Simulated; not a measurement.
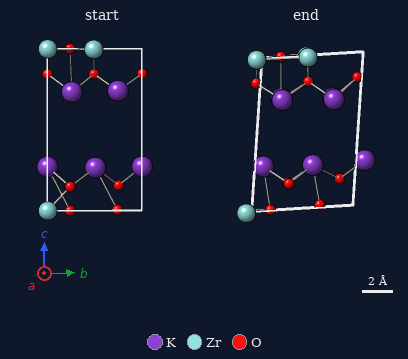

The structure of a crystal of K₂ZrO₃ (a generated structure, set up in P1) (coarse preliminary run) before (left) and after (right) a relaxation, at one scale.

The picture is a ball-and-stick view of the cell of the calculation, seen along the a axis.

Method: DFT PBE, scalar-relativistic, plane waves, PAW.

Input file:
```yaml
crystal:
  lattice:
    - [0.021889343, -3.0574119887, -0.0361661483]
    - [-6.4808158825, 0.0437786859, -0.0066644953]
    - [-0.0118251731, -0.1283430914, -11.0770702207]
  atoms:
    - { symbol: K, position: [0.4986453293, 0.5097676968, 0.2646481371] }
    - { symbol: K, position: [0.4925162451, 1.0032003014, 0.2706186585] }
    - { symbol: K, position: [0.010456526, 0.7477091851, 0.739854304] }
    - { symbol: K, position: [0.0120280188, 0.2619860268, 0.732696275] }
    - { symbol: Zr, position: [0.0041309107, 0.4928885695, 0.9962011785] }
    - { symbol: Zr, position: [-0.0394909761, 0.0063301913, -0.0007826669] }
    - { symbol: O, position: [0.5012000903, 0.7419890249, 1.0042135584] }
    - { symbol: O, position: [0.4913986545, 0.2416482361, 1.0004652461] }
    - { symbol: O, position: [0.4994130708, 1.0023965334, 0.8442423004] }
    - { symbol: O, position: [0.5220391476, 0.4940181824, 0.8440263963] }
    - { symbol: O, position: [0.0142811498, 0.7549799558, 0.1556148981] }
    - { symbol: O, position: [-0.0066181667, 0.2430860965, 0.1482017143] }
basis:
  ecutwfc: 420
kpoints:
  mp_grid: { grid: [6, 4, 2] }
hamiltonian:
  xc: pbe
scf:
  occupations: { method: gaussian, width: 0.2 }
  lower_state_search: "off"
output:
  forces: true
  stress: true
  eigenvalues: true
relax:
  adjacent_minimum: "off"
  f_tol: 0.025
  max_steps: 60
  cell: { stress_tol: 0.25 }
```

Launched with:
```bash
dft run input.yaml --threads 1 --pin off --max-ram 2560MiB --backend cpu --events-out ev --progress --plain --runs-dir out
```

What changed between the two?

The run was cut off at its time limit before the relaxation converged, so the last structure is only a point on the way. O11 moves most relative to the cell: 0.81 Å roughly along [−3 3 1]. By element the largest moves are O 0.81 Å, K 0.64 Å, Zr 0.48 Å. The drawn cell changes as follows: a 3.058 → 3.151 Å (+3.0 %), b 6.481 → 6.939 Å (+7.1 %), c 11.078 → 10.520 Å (−5.0 %), α 89.9° → 82.6°, β 88.7° → 91.8°, γ 90.8° → 88.2°; the volume changes by +3.8 %. Some distances before and after: Zr6–O12 2.259 → 3.546 Å, Zr5–O11 2.453 → 3.622 Å, K2–Zr6 3.299 → 3.838 Å, K1–O7 3.251 → 2.753 Å. Near contacts open: Zr6–O12 (2.26 → 3.55 Å). Among the angles between lasting bonds that change: K2–O11–Zr6 82.8° → 116.1°, K1–O11–Zr6 146.8° → 113.7°, K1–O12–Zr5 83.8° → 105.7°. The space group stays P1 (No. 1). The energy falls by 321 meV per atom in 5 geometry steps. The largest force component goes from 1.1 to 0.82 eV/Å. Pressure: 5.05 GPa at the start and 0.08 GPa at the end. The run took 5.3 min on 1 thread of Arm Neoverse V2, on a shared host, peak memory 0.57 GiB.

Limits of the set-up: without a dispersion correction the spacing of layers or molecules that only dispersion holds together is unreliable.
